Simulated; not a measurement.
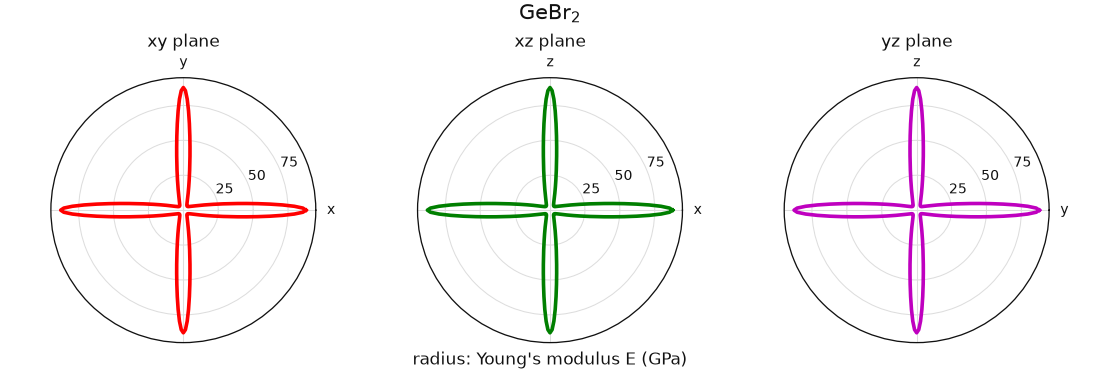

Caption: Young's modulus as a function of direction in the xy, xz and yz planes for GeBr₂, space group Fm-3m (No. 225) (cell built by us, not taken from a database).

Over all directions E runs from 3.0 to 87.8 GPa, a ratio of 30, a strong anisotropy; the crystal is close to a mechanical instability, so the softest values aren't well resolved. E is 87.8 GPa along x, y and z alike, and 3.0 GPa along the body diagonal x + y + z. The Hill averages are K = 41.3 GPa and G = 8.8 GPa, Poisson's ratio 0.40; K/G = 4.69.

How it was computed, with an electronic-structure code: elastic stress-strain coefficients at zero temperature from small strains of the given cell, Voigt order xx yy zz yz xz xy, Cartesian axes of the cell vectors; plane waves with PAW datasets, Γ-centred k mesh. Level: PBEsol, spin-orbit.

```
         setting    value
     wave cutoff   420 eV
          k mesh    8×8×8
     occupations    fixed
            ions  relaxed
strain amplitude    0.002
```

Starting cell:
```xyz
3
Lattice="0.0000 3.4416 3.4416 3.4416 0.0000 3.4416 3.4416 3.4416 0.0000" Properties=species:S:1:pos:R:3 pbc="T T T"
Ge    0.0000    0.0000    0.0000
Br    1.7208    1.7208    1.7208
Br    5.1624    5.1624    5.1624
```

Note: cell is a saddle point at the zone centre.

Cost: the PBEsol elastic-constant run with spin-orbit coupling behind this (3 atoms in its input) needed 4.4 min of wall time on one thread of AMD EPYC 7R43 (Zen 3), with a peak memory of 0.83 GiB. The command was `dft run input.yaml --threads 1 --pin off --max-ram 2560MiB --backend cpu --events-out ev --progress --plain --runs-dir out`. The host was shared, and the program was a development build.
